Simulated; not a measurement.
**SnO2: a changed input and its effect**

System: SnO2 (Fm-3m, 3 atoms in the cell).
Method of run 1: DFT, PBE, PAW with the program's default frozen-core files, scalar-relativistic, no spin polarisation.

Its volume is 0.72 times that of the source entry. Text and figures count atoms from 1; the logs count them from 0 in places.

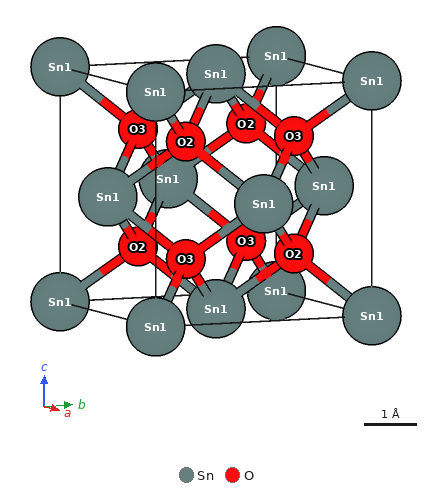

The structure as given in the input (ball-and-stick view of the cell 4 times as large as that of the calculation, set on its symmetry axes, seen slightly off an axis; atoms are numbered from 1 in the order of the input). Near neighbours in the crystal (not all of them lie inside the picture): Sn has 8 O at 2.00 Å; O has 4 Sn at 2.00 Å.

### Input, run 1
```yaml
crystal:
  lattice:
    - [0.0, 2.3048705067, 2.3048705067]
    - [2.3048705067, 0.0, 2.3048705067]
    - [2.3048705067, 2.3048705067, 0.0]
  atoms:
    - { symbol: Sn, position: [0.0, 0.0, 0.0] }
    - { symbol: O, position: [0.25, 0.25, 0.25] }
    - { symbol: O, position: [0.75, 0.75, 0.75] }
kpoints:
  mp_grid: { grid: [12, 12, 12] }
scf:
  occupations: { method: fermi_dirac, width: 0.08 }
hamiltonian:
  xc: pbe
  pseudopotentials: { kind: paw }
output:
  forces: true
  stress: true
  eigenvalues: true
  populations: true
```

Command:
```bash
dft run input.yaml --threads 1 --pin off --max-ram 3072MiB --backend cpu --events-out ev --progress --plain --runs-dir out
```

Hardware: 1 thread of Intel Xeon @ 2.50GHz (Skylake/Cascade Lake), 32 GiB of memory available, shared host.

### Output, shortened to warnings, some set-up lines, iterations and results (run 1)
```
Basis set: ecut = 420 eV, 531 PW (Γ), exchange–correlation on 48×48×48 points (8 copies of the dense FFT grid, shifted against one another)
Symmetry: 48 space group operations
k-points: 72 of 1728
Initial density: superposition of atomic densities (neutral atoms: chi_scale 0, normalization atom), corrected by the library's trained network
[...]
SCF iter   1: F=—  HF=-7155.313430 eV  |F-HF|=—  |Δ(HF+E_count)|=         —  Δρ=6.65e-3  dr2=1.10e-2  ethr=1.77e-3  ⟨swp⟩=5.4  Hψ=5852  notcnv=0
SCF iter   2: F=—  HF=-7155.308202 eV  |F-HF|=—  |Δ(HF+E_count)|=   5.23e-3  Δρ=2.64e-3  dr2=1.00e-3  ethr=4.24e-5  ⟨swp⟩=2.0  Hψ=2894  notcnv=0
SCF iter   3: F=—  HF=-7155.308205 eV  |F-HF|=—  |Δ(HF+E_count)|=   2.75e-6  Δρ=8.43e-4  dr2=8.05e-5  ethr=3.86e-6  ⟨swp⟩=2.0  Hψ=1653  notcnv=0
SCF iter   4: F=—  HF=-7155.308259 eV  |F-HF|=—  |Δ(HF+E_count)|=   5.43e-5  Δρ=3.02e-4  dr2=9.80e-6  ethr=3.10e-7  ⟨swp⟩=2.6  Hψ=1972  notcnv=0
SCF iter   5: F=-7155.308275 eV  HF=-7155.308275 eV  |F-HF|=3.35e-7  |Δ(HF+E_count)|=   1.54e-5  Δρ=3.56e-5  dr2=9.16e-8  ethr=3.77e-8  ⟨swp⟩=2.4  Hψ=2081  notcnv=0
SCF iter   6: F=-7155.308275 eV  HF=-7155.308275 eV  |F-HF|=6.68e-10  |Δ(HF+E_count)|=   3.64e-7  Δρ=2.00e-6  dr2=3.93e-10  ethr=3.52e-10  ⟨swp⟩=3.5  Hψ=5151  notcnv=0
SCF 1 converged in 6 iterations: F = -7155.308275 eV  dr2 = 3.93e-10
SCF converged after 6 iterations
Free energy (F): -7155.308275 eV
Harris-Foulkes:  -7155.308275 eV  (|F-HF|=6.68e-10)
Internal energy: -7155.308275 eV  (E = F + TS)
E sigma→0 (E₀):  -7155.308275 eV
Fermi energy:    19.653918 eV
--- Per-component energies (eV) ---
  E_band       = 127.508877
  E_kinetic    = 569.373078
  E_local      = -888.505688  (includes V_loc(G=0)·N_el)
  E_nonlocal   = 71.193203
  E_hartree    = 559.873127
  E_xc         = -533.823730
  E_vxc        = -290.884298  (∫ρ·V_xc dr)
  E_paw        = -4470.892201  (= ΣΔE_a)
  E_vpaw       = -453.418797  (= ΣTr[D̂ρ^β])
  E_aug_tail   = 0.005210  (compensation charges beyond the density's cutoff)
  E_ewald      = -2462.531273
  E_smearing   = -0.000000  (= −TS)
  E_closure    = -0.000000  (closes the sum)
  Σ components = -7155.308275   (vs F -7155.308275, Δ=0.00e0)
--- Forces (eV/Å), atoms counted from 1 ---
  atom   1  Sn    -0.00000000     0.00000000    -0.00000000
  atom   2  O     -0.00000000    -0.00000000     0.00000000
  atom   3  O     -0.00000000     0.00000000     0.00000000
  max |Σ_I F_I| component: 2.89e-18 eV/Å
--- Stress (GPa, compression-positive) ---
      133.907997       0.000000      -0.000000
        0.000000     133.907997       0.000000
        0.000000      -0.000000     133.907997
  P = ⅓ Tr σ = 133.9080 GPa (1339.080 kbar)
--- Löwdin populations: 3 sites ---
  site symbol       q [e]
     0     Sn     12.1286
     1      O      6.8576
     2      O      6.8576
  spilling = 0.006007 (of n_electrons = 26.000000)
```

The input of run 2 differs as follows (lines with − go, lines with + come):
```diff
-  pseudopotentials: { kind: paw }
+  pseudopotentials: { kind: all_electron, lapw: { basis_error: 0.001 } }
```

How does run 2 compare with run 1?

The total energies belong to different models, so their difference says nothing on which is more stable or more accurate. The pressure goes from 133.91 to 133.54 GPa. The SCF takes 7 iterations against 6. On the same kind of shared host run 2 took about 11 times as long. The two runs start from different initial densities, which also moves the count.

### Output, shortened to warnings, some set-up lines, iterations and results (run 2)
```
Basis set: ecut = 436.80261734164264 eV, 531 PW (Γ), exchange–correlation at level 2
Symmetry: 48 space group operations
k-points: 72 of 1728
Initial density: superposition of atomic densities (chi_scale 0.1, normalization cell, long waves kept (reshape's long-wave potential 0.00 eV rms))
[...]
SCF iter   1: F=—  HF=-172186.439228 eV  |F-HF|=—  |Δ(HF+E_count)|=         —  Δρ=1.67e-1  dr2=6.20e0  ethr=1.29e-2  ⟨swp⟩=2.0  Hψ=13961  notcnv=0
SCF iter   2: F=—  HF=-172182.716263 eV  |F-HF|=—  |Δ(HF+E_count)|=    3.72e0  Δρ=2.34e-2  dr2=5.90e-2  ethr=1.23e-4  ⟨swp⟩=2.0  Hψ=10723  notcnv=0
SCF iter   3: F=—  HF=-172182.438816 eV  |F-HF|=—  |Δ(HF+E_count)|=         —  Δρ=1.71e-2  dr2=6.45e-2  ethr=1.23e-4  ⟨swp⟩=3.0  Hψ=6804  notcnv=0
SCF iter   4: F=—  HF=-172182.435630 eV  |F-HF|=—  |Δ(HF+E_count)|=   3.19e-3  Δρ=2.63e-3  dr2=1.46e-3  ethr=1.23e-4  ⟨swp⟩=2.0  Hψ=6223  notcnv=0
SCF iter   5: F=—  HF=-172182.434509 eV  |F-HF|=—  |Δ(HF+E_count)|=   1.12e-3  Δρ=3.67e-4  dr2=2.37e-5  ethr=3.04e-6  ⟨swp⟩=2.2  Hψ=5994  notcnv=0
SCF iter   6: F=—  HF=-172182.434531 eV  |F-HF|=—  |Δ(HF+E_count)|=   2.16e-5  Δρ=1.04e-4  dr2=2.62e-6  ethr=4.93e-8  ⟨swp⟩=3.0  Hψ=6493  notcnv=0
SCF iter   7: F=-172182.434530 eV  HF=-172182.434530 eV  |F-HF|=2.35e-8  |Δ(HF+E_count)|=   1.28e-6  Δρ=1.85e-5  dr2=6.62e-8  ethr=5.46e-9  ⟨swp⟩=2.0  Hψ=5976  notcnv=0
SCF 1 converged in 7 iterations: F = -172182.434530 eV  dr2 = 6.62e-8
SCF converged after 7 iterations
Free energy (F): -172182.434530 eV
Harris-Foulkes:  -172182.434530 eV  (|F-HF|=2.35e-8)
Internal energy: -172182.434530 eV  (E = F + TS)
E sigma→0 (E₀):  -172182.434530 eV
Fermi energy:    23.005739 eV
--- Per-component energies (eV) ---
  E_band       = -6766.496494
  E_kinetic    = 180927.119361
  E_xc         = -4978.460154
  E_electrostatic = -348131.093737  (all electrons and nuclei)
  E_smearing   = -0.000000  (= −TS)
  E_closure    = 0.000000  (closes the sum)
  E_atoms      = -172167.417352  (free atoms, spherical and without spin; not in F)
  Σ components = -172182.434530   (vs F -172182.434530, Δ=0.00e0)
  Basis errors (estimates in eV, not in F): energy 4.1e-4 per atom: plane waves 3.7e-4 (2.1e-4 summed), levels above the bands 1.1e-82, relativity 1.4e-7, radial functions 4.6e-5, core shells 7.0e-7; eigenvalues (radial functions only) 3.9e-6; not estimated: angular momenta, meshes, grids; target …
--- Forces (eV/Å), atoms counted from 1 ---
  atom   1  Sn    -0.00000000    -0.00000000    -0.00000000
  atom   2  O      0.00000000    -0.00000000    -0.00000000
  atom   3  O      0.00000000     0.00000000    -0.00000000
  max |Σ_I F_I| component: 1.62e-17 eV/Å
--- Stress (GPa, compression-positive) ---
      133.540188       0.000000      -0.000000
        0.000000     133.540188      -0.000000
       -0.000000      -0.000000     133.540188
  P = ⅓ Tr σ = 133.5402 GPa (1335.402 kbar)
--- Löwdin populations: 3 sites ---
  site symbol       q [e]
     0     Sn     48.2080
     1      O      8.8305
     2      O      8.8305
  spilling = 0.001985 (of n_electrons = 66.000000)
```

### The two runs side by side

| quantity | run 1 | run 2 |
| --- | --- | --- |
| outcome | converged | converged |
| free energy per atom (eV) | −2385.1028 | −57394.1448 |
| gap on the mesh (eV) | 3.52 | 3.53 |
| pressure (GPa) | 133.91 | 133.54 |
| largest force (eV/Å) | 0.000 | 0.000 |
| SCF iterations | 6 | 7 |
| irreducible k-points | 72 | 72 |
| plane waves at Γ | 531 | 531 |
| wall time (shared host) | 2.4 s | 26 s |

For both runs: The cell is under a pressure of 134 GPa at this level, so it is not at its volume of zero pressure.
